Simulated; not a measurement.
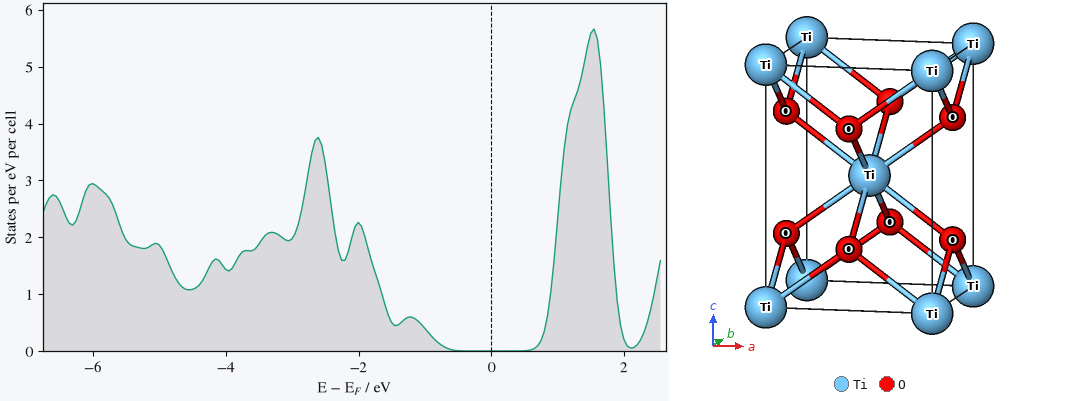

Density of states, beside the structure. Energies are counted from the Fermi level, put mid-gap where there is a gap. The curve is built from the levels of the k mesh with Gaussians 0.3 eV wide, which also blur the band edges.

System: TiO₂, space group Immm, 3 atoms in the cell, fluorite type, shear (xy) strain −3.4%.

Space group Immm (No. 71). a = 3.332 Å, b = 3.447 Å, c = 4.794 Å, α = 90.00°, β = 90.00°, γ = 90.00°
```csv
atom,site,symmetry,x,y,z
Ti,2a,mmm,0.0000,0.0000,0.0000
O,4j,mm2,0.5000,0.0000,0.2519
```

Computed with an electronic-structure code: DFT, r2SCAN, plane waves, PAW, no spin polarisation, 10×10×10 k mesh, 500 eV cutoff.

> Is there a gap at the Fermi level, and how wide?

There is a gap; over the k points computed it is 1.51 eV (indirect; the smallest direct gap is 2.21 eV).

> Where is the tallest peak of the filled states in the window?

Within the window shown, the tallest peak of the filled states lies 1.8 eV under the valence-band top, at about 3.8 states per eV and cell.

Timing: the r2SCAN single point behind this (3 atoms in its input) took 2.9 s of wall time on 4 threads (processor not recorded). The program was a development build.
